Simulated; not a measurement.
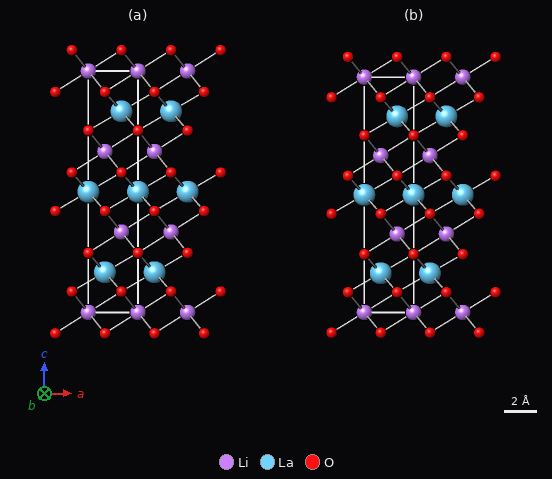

The structure of solid LiLaO₂ (a generated structure, set up in R-3m) before (left) and after (right) a relaxation, at one scale.

Style: ball-and-stick. Shown: the conventional cell (3 times the calculation's cell), repeated 2 × 1 × 1 with one cell outlined, along the b axis. Lengths and directions refer to the drawn axes.

Theory: DFT, PBEsol, plane waves, PAW. Settings: plane-wave cutoff 420 eV; k-point mesh 8 × 8 × 8; occupations fermi dirac; smearing width 0.02 eV; no spin polarisation; cell and atoms relaxed; force threshold 0.005 eV/Å.

> Describe what moved and what it gained.

The largest moves relative to the cell, 0.011 Å, are those of O atoms. Li and La stay in place. Cell: a = b 3.640 → 3.609 Å (−0.8 %), c 15.337 → 14.949 Å (−2.5 %). Volume −4.1 %. Some distances before and after: La–Li 3.309 → 3.248 Å, Li–O 2.486 → 2.448 Å, La–O 2.434 → 2.408 Å. The space group stays R-3m (No. 166). The energy falls by 24.0 meV per cell of the calculation in 5 accepted moves (8 points after the start). The largest force component goes from 0.23 to 0.00069 eV/Å. The pressure goes from −3.58 to −0.01 GPa. The line search rejected the trial step at point 1 of the run, counted from 0. The SCF was repeated twice at an unchanged geometry on a basis and grid sized afresh for the cell, which shifted the energy by 4.8 meV per cell of the calculation at most. The run took 20 s on 2 threads of Arm Neoverse V1 (shared host), peak memory 0.39 GiB.
